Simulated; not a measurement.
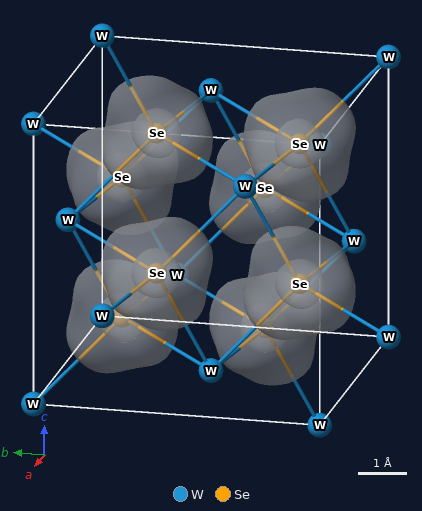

*WSe$_{2}$. Isosurface of the electron localisation function at 0.6 (grey), seen at an oblique angle. Only the valence region is drawn (cores and ρ < 0.01 e/Å³ removed). Sticks mark near contacts.*

Space group Fm-3m; started from the fluorite prototype, which need not be the ambient phase; computed pressure about −3 GPa in this cell.

Computed with DFT, HSE06, plane waves, PAW.

Core electrons are frozen (PAW), and the valence fields are smoothed inside the atomic spheres.

Where are the electrons localised?

At this value the surface marks out eight regions wrapped around Se (the valence shell of each), counted in one cell of 12 atoms. Any copies at cell faces, edges or corners count once. Profiles from the grid: W–Se (2.68 Å): the ELF is about 0.50 at the midpoint.

Timing: the HSE06 single point behind this (3 atoms in its input) took 14 s (wall time) on 4 threads of Arm Neoverse N1, with a peak memory of 0.88 GiB. The host was shared with other jobs. The program was a development build.
